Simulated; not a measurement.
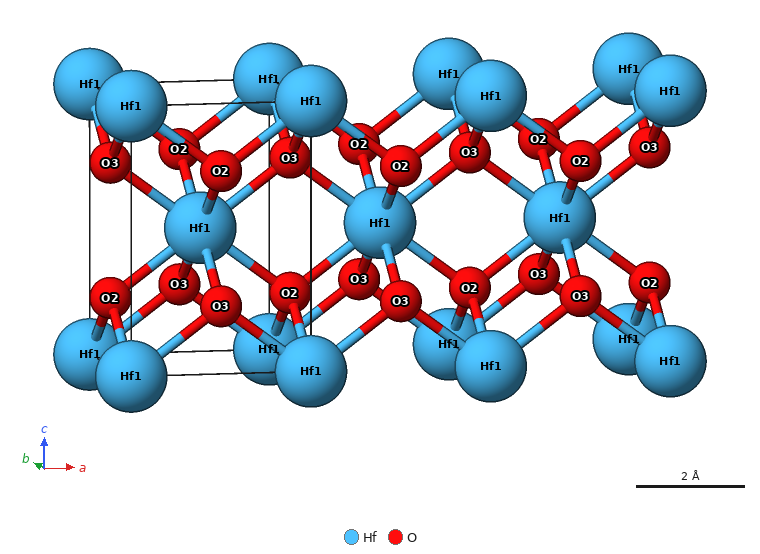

Figure 1. The structure as given in the input (ball-and-stick view of the cell 2 times as large as that of the calculation, set on its symmetry axes, repeated 3 × 1 × 1, seen slightly off an axis; atoms are numbered from 1 in the order of the input). Near neighbours in the crystal (not all of them lie inside the picture): Hf has 8 O at 2.13 Å; O has 4 Hf at 2.13 Å.

## HfO$_{2}$: a changed input and its effect

System: HfO$_{2}$ (I4/mmm, 3 atoms in the cell).
Method of run A: DFT, PBE, plane waves, PAW, no spin polarisation.

The structure was built on a prototype by a generator. The geometry comes from this level: r2SCAN (a point of a series of strains). Text and figures count atoms from 1; the logs count them from 0 in places.

## Input file, run A
```yaml
crystal:
  lattice:
    - [0.0, 2.4224508255, 2.5291823194]
    - [2.4224508255, 0.0, 2.5291823194]
    - [2.4224508255, 2.4224508255, 0.0]
  atoms:
    - { symbol: Hf, position: [0.0, 0.0, 0.0] }
    - { symbol: O, position: [0.25, 0.25, 0.25] }
    - { symbol: O, position: [0.75, 0.75, 0.75] }
kpoints:
  mp_grid: { grid: [8, 8, 8] }
  band_path:
    path:
      - [0.0, 0.0, 0.0]
      - [0.5, 0.0, 0.5]
      - [0.625, 0.25, 0.625]
      - [0.375, 0.375, 0.75]
      - [0.5, 0.5, 0.5]
      - [0.5, 0.25, 0.75]
    npoints: 1
hamiltonian:
  xc: pbe
scf:
  occupations: { method: fermi_dirac, width: 0.02 }
  n_extra_bands: 4
output:
  forces: true
  stress: true
  eigenvalues: true
```

Hardware: 4 threads of an Arm (aarch64) CPU, shared host.

## Output, shortened to warnings, some set-up lines, iterations and results (run A)
```
Basis set: ecut = 420 eV, 561 PW (Γ), exchange–correlation on 48×48×48 points (8 copies of the dense FFT grid, shifted against one another)
Symmetry: 16 space group operations
k-points: 59 of 512
Initial density: superposition of atomic densities (neutral atoms: chi_scale 0, normalization atom), corrected by the library's trained network
[...]
SCF iter   1: F=—  HF=-16861.019994 eV  |F-HF|=—  |Δ(HF+E_count)|=         —  Δρ=3.03e-3  dr2=1.81e-3  ethr=1.77e-3  ⟨swp⟩=5.2  Hψ=5172  notcnv=0
SCF iter   2: F=—  HF=-16861.020882 eV  |F-HF|=—  |Δ(HF+E_count)|=   8.88e-4  Δρ=2.09e-3  dr2=7.16e-4  ethr=4.78e-6  ⟨swp⟩=2.1  Hψ=2994  notcnv=0
SCF iter   3: F=—  HF=-16861.020931 eV  |F-HF|=—  |Δ(HF+E_count)|=   4.90e-5  Δρ=9.13e-4  dr2=1.12e-4  ethr=1.88e-6  ⟨swp⟩=2.1  Hψ=2331  notcnv=0
SCF iter   4: F=—  HF=-16861.021103 eV  |F-HF|=—  |Δ(HF+E_count)|=   1.72e-4  Δρ=1.82e-4  dr2=4.85e-6  ethr=2.94e-7  ⟨swp⟩=2.6  Hψ=2436  notcnv=0
SCF iter   5: F=—  HF=-16861.021088 eV  |F-HF|=—  |Δ(HF+E_count)|=   1.51e-5  Δρ=4.97e-5  dr2=3.97e-7  ethr=1.28e-8  ⟨swp⟩=2.1  Hψ=2473  notcnv=0
SCF iter   6: F=-16861.021088 eV  HF=-16861.021088 eV  |F-HF|=4.06e-8  |Δ(HF+E_count)|=   1.32e-7  Δρ=2.22e-5  dr2=5.55e-8  ethr=2.63e-10  ⟨swp⟩=5.3  Hψ=6056  notcnv=0
SCF 1 converged in 6 iterations: F = -16861.021088 eV  dr2 = 5.55e-8
NSCF: frozen V_eff on 6 k-points
SCF converged after 6 iterations
Free energy (F): -16861.021088 eV
Harris-Foulkes:  -16861.021088 eV  (|F-HF|=4.06e-8)
Internal energy: -16861.021088 eV  (E = F + TS)
E sigma→0 (E₀):  -16861.021088 eV
Fermi energy:    20.001354 eV
--- Per-component energies (eV) ---
  E_band       = 134.096706
  E_kinetic    = 781.787250
  E_local      = -5463.178430  (includes V_loc(G=0)·N_el)
  E_nonlocal   = -1145.777231
  E_hartree    = 2534.294928
  E_xc         = -450.479985
  E_vxc        = -458.499232  (∫ρ·V_xc dr)
  E_paw        = -7245.015586  (= ΣΔE_a)
  E_vpaw       = 1351.159629  (= ΣTr[D̂ρ^β])
  E_aug_tail   = 0.004993  (compensation charges beyond the density's cutoff)
  E_ewald      = -5872.657028
  E_smearing   = -0.000000  (= −TS)
  E_closure    = 0.000000  (closes the sum)
  Σ components = -16861.021088   (vs F -16861.021088, Δ=0.00e0)
--- Forces (eV/Å), atoms counted from 1 ---
  atom   1  Hf    -0.00000000     0.00000000    -0.00000000
  atom   2  O      0.00000000     0.00000000     0.00000000
  atom   3  O      0.00000000     0.00000000     0.00000000
  max |Σ_I F_I| component: 2.37e-30 eV/Å
--- Stress (GPa, compression-positive) ---
       41.355043       0.000000       0.000000
        0.000000      41.355043       0.000000
        0.000000       0.000000      19.034097
  P = ⅓ Tr σ = 33.9147 GPa (339.147 kbar)
```

For run B the input was changed thus:
```diff
-  xc: pbe
+  xc: r2scan
-  occupations: { method: fermi_dirac, width: 0.02 }
+  occupations: { method: fixed }
```

Predict how the results change.

The total energies belong to different methods, so their difference says nothing on which is more stable or more accurate. The gap on the mesh goes from 3.51 to 4.05 eV. The pressure goes from 33.91 to 28.03 GPa. The functional changes from PBE to r2SCAN. The number of SCF iterations is the same. The default cutoff goes from 420 to 500 eV with the change. The plane waves at Γ go from 561 to 741.

## Output, shortened to warnings, some set-up lines, iterations and results (run B)
```
Basis set: ecut = 500 eV, 741 PW (Γ), exchange–correlation on 108×108×100 points (64 copies of the dense FFT grid, shifted against one another)
Symmetry: 16 space group operations
k-points: 59 of 512
Initial density: superposition of atomic densities (neutral atoms: chi_scale 0, normalization atom), corrected by the library's trained network
[...]
SCF iter   1: F=—  HF=-16875.832903 eV  |F-HF|=—  |Δ(HF+E_count)|=         —  Δρ=1.21e-2  dr2=3.72e-2  dr2_τ=2.58e-1  ethr=1.77e-3  ⟨swp⟩=4.1  Hψ=4511  notcnv=0  defer=110
SCF iter   2: F=—  HF=-16875.910658 eV  |F-HF|=—  |Δ(HF+E_count)|=   7.78e-2  Δρ=5.75e-3  dr2=2.82e-3  dr2_τ=1.94e-3  ethr=9.79e-5  ⟨swp⟩=2.4  Hψ=3091  notcnv=0  defer=118
SCF iter   3: F=—  HF=-16875.910675 eV  |F-HF|=—  |Δ(HF+E_count)|=   1.69e-5  Δρ=2.71e-3  dr2=7.73e-4  dr2_τ=1.40e-4  ethr=7.41e-6  ⟨swp⟩=2.0  Hψ=2291  notcnv=0  defer=118
SCF iter   4: F=—  HF=-16875.910719 eV  |F-HF|=—  |Δ(HF+E_count)|=   4.34e-5  Δρ=4.69e-4  dr2=3.34e-5  dr2_τ=6.79e-6  ethr=2.04e-6  ⟨swp⟩=3.0  Hψ=2407  notcnv=0  defer=118
SCF iter   5: F=—  HF=-16875.910721 eV  |F-HF|=—  |Δ(HF+E_count)|=   2.12e-6  Δρ=1.66e-4  dr2=6.10e-6  dr2_τ=9.73e-7  ethr=8.79e-8  ⟨swp⟩=2.0  Hψ=2419  notcnv=0  defer=2
SCF iter   6: F=-16875.910720 eV  HF=-16875.910719 eV  |F-HF|=8.75e-8  |Δ(HF+E_count)|=   1.30e-6  Δρ=2.95e-5  dr2=8.04e-8  dr2_τ=3.46e-8  ethr=2.63e-10  ⟨swp⟩=5.9  Hψ=7544  …
SCF 1 converged in 6 iterations: F = -16875.910720 eV  dr2 = 8.04e-8
NSCF: frozen V_eff on 6 k-points
SCF converged after 6 iterations
Free energy (F): -16875.910720 eV
Harris-Foulkes:  -16875.910719 eV  (|F-HF|=8.75e-8)
Internal energy: -16875.910720 eV  (E = F + TS)
E sigma→0 (E₀):  -16875.910720 eV
Fermi energy:    17.869989 eV
--- Per-component energies (eV) ---
  E_band       = 105.709472
  E_kinetic    = 783.928976
  E_local      = -5466.065079  (includes V_loc(G=0)·N_el)
  E_nonlocal   = -1151.019291
  E_hartree    = 2536.541386
  E_xc         = -433.498833
  E_vxc        = -508.575817  (∫ρ·V_xc dr)
  E_paw        = -7273.400541  (= ΣΔE_a)
  E_vpaw       = 1346.840597  (= ΣTr[D̂ρ^β])
  E_aug_tail   = 0.002051  (compensation charges beyond the density's cutoff)
  E_vtau       = 27.517670  (kinetic-family band-sum trace: ∫τ·v_τ [+ j·A + Jᵃ·Aᵃ] dr)
  E_ewald      = -5872.657028
  E_core_change = 0.257640  (= ΣΔE_core)
  E_smearing   = -0.000000  (= −TS)
  E_closure    = 0.000000  (closes the sum)
  Σ components = -16875.910720   (vs F -16875.910720, Δ=0.00e0)
--- Forces (eV/Å), atoms counted from 1 ---
  atom   1  Hf    -0.00000000     0.00000000     0.00000000
  atom   2  O      0.00000000     0.00000000     0.00000000
  atom   3  O      0.00000000     0.00000000     0.00000000
  max |Σ_I F_I| component: 1.58e-30 eV/Å
--- Stress (GPa, compression-positive) ---
       35.941495       0.000000       0.000000
        0.000000      35.941495       0.000000
        0.000000       0.000000      12.221385
  P = ⅓ Tr σ = 28.0348 GPa (280.348 kbar)
```

## The two runs side by side

```csv
quantity,run A,run B
outcome,converged,converged
free energy per atom (eV),−5620.3404,−5625.3036
gap on the mesh (eV),3.51,4.05
pressure (GPa),33.91,28.03
largest force (eV/Å),0.000,0.000
SCF iterations,6,6
irreducible k-points,59,59
plane waves at Γ,561,741
wall time (shared host),0.92 s,2.1 s
```

For both runs: Spin–orbit coupling is left out, which matters for Hf.
